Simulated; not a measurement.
# ZrN (rocksalt type): the cost of one run

Program: an electronic-structure code. Level of theory: DFT, PBE, PAW with the program's default frozen-core files, scalar-relativistic. These are calculated values, not measurements.

**1. The starting structure**

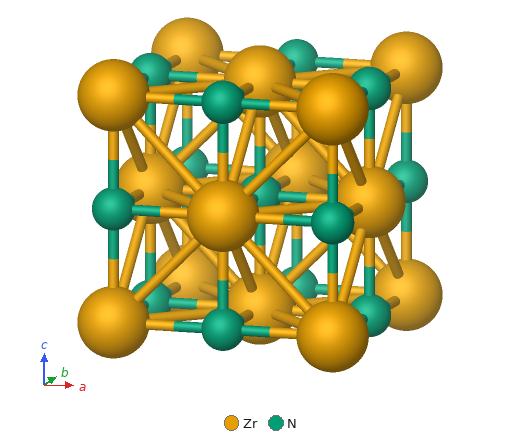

The starting structure, seen slightly off an axis (zirconium amber, nitrogen teal). Atoms on the faces are drawn again on the opposite ones. The cell drawn here is the conventional one.

Coordinates:

```
CELL_PARAMETERS angstrom
0.00000 2.15443 2.15443
2.15443 0.00000 2.15443
2.15443 2.15443 0.00000
ATOMIC_POSITIONS crystal
Zr 0.00000 0.00000 0.00000
N 0.50000 0.50000 0.50000
```

Atoms are numbered in the order of the input: Zr1, N2.

**2. Cell relaxed at zero pressure, PAW**

Contents of input.yaml:

```yaml
crystal:
  lattice:
    - [0.0, 2.15443469, 2.15443469]
    - [2.15443469, 0.0, 2.15443469]
    - [2.15443469, 2.15443469, 0.0]
  atoms:
    - { symbol: Zr, position: [0.0, 0.0, 0.0] }
    - { symbol: "N", position: [0.5, 0.5, 0.5] }
kpoints:
  mp_grid: { grid: [16, 16, 16] }
scf:
  occupations: { method: fermi_dirac, width: 0.08 }
hamiltonian:
  xc: pbe
  pseudopotentials: { kind: paw }
output:
  forces: true
  stress: true
relax:
  f_tol: 0.005
  max_steps: 40
  cell: {}
```

Run with:

```
dft run input.yaml --threads 1 --pin off --max-ram 3584MiB --backend cpu --events-out ev --progress --plain --runs-dir out
```

**Question.** How long does this run take on 1 thread of Intel Xeon Platinum 8488C (Sapphire Rapids), shared host, and how much memory does it need?

About 14 s, with a peak of 0.4 GiB.
